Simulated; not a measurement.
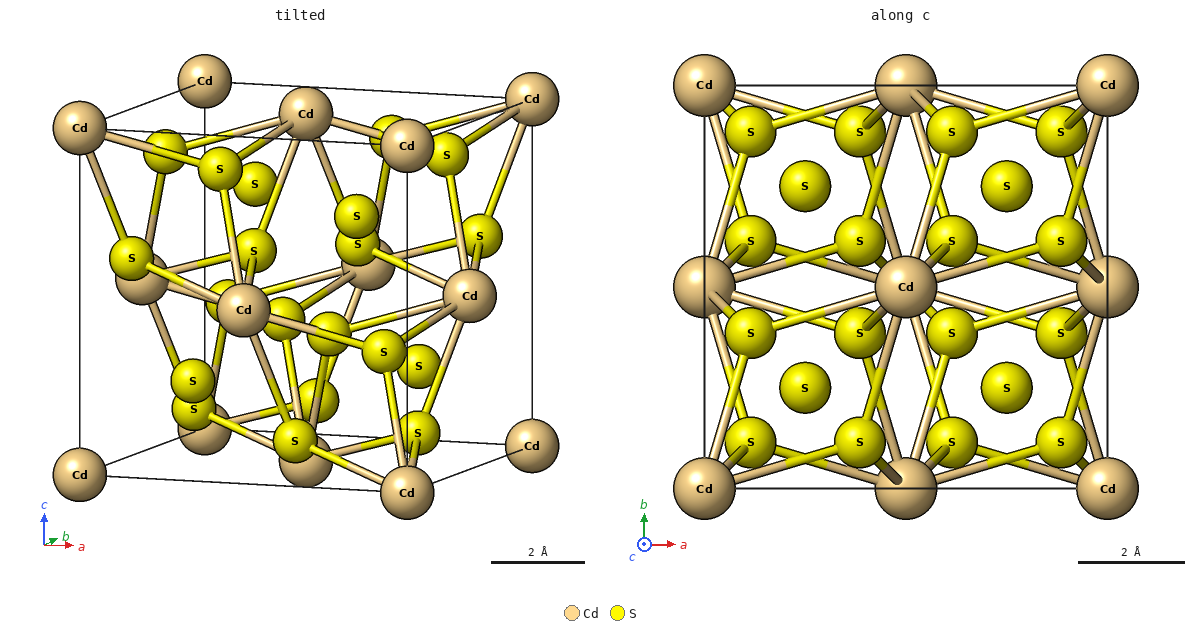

We look at a ball-and-stick model of the crystal slightly off an axis and along the c axis. The wireframe shows the conventional unit cell. Cell: a = 7.62 Å, b = 7.62 Å, c = 7.62 Å, α = 90.00°, β = 90.00°, γ = 90.00°.

Starting structure: a structure type filled with these elements by a generator (whether the compound takes this form wasn't checked). Earlier steps of the study may have refined or changed the cell and positions. It went into a calculation with the program.

Summary of the structure:

The stoichiometry is CdS$_{5}$. The space group is F-43m (No. 216); the lattice is face-centred cubic. Atoms per cell: 24 (4 Cd, 20 S). The coordination, counted out to bonding distance, is Cd 12 and S 0 to 3 (mean 2.4).

All computed values are from the program, DFT PBE, scalar-relativistic, plane waves, PAW. Settings: plane-wave cutoff 420 eV, k-points about 0.18 Å⁻¹ apart, Gaussian smearing of 0.1 eV, no spin polarisation.

Does it come out as a metal, or with a gap?

No gap: in this calculation bands cross the Fermi level.

What net charge does each kind of atom have (Bader)?

Cd +0.83 e; S -0.45 to -0.10 e.

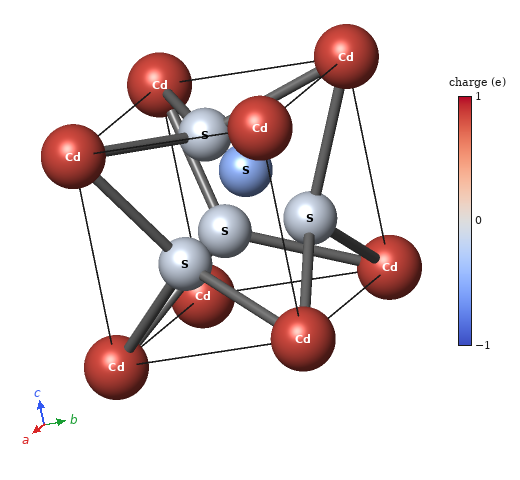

The atoms coloured by those charges. The run's cell of 6 atoms is drawn, so axes and origin can differ from the first picture.

Does the calculation find this structure at rest?

Yes. All forces vanish to within 0.01 eV/Å. The pressure is 0.0 GPa, close to zero.

Run time: the PBE single point behind this (6 atoms in its input) took 64 s of wall time on one thread of Arm Neoverse V1, with a peak memory of 0.47 GiB. Command: `dft run input.yaml --threads 1 --pin off --max-ram 2560MiB --backend cpu --events-out ev --progress --plain --runs-dir out`. The host was shared, and the program was a development build.
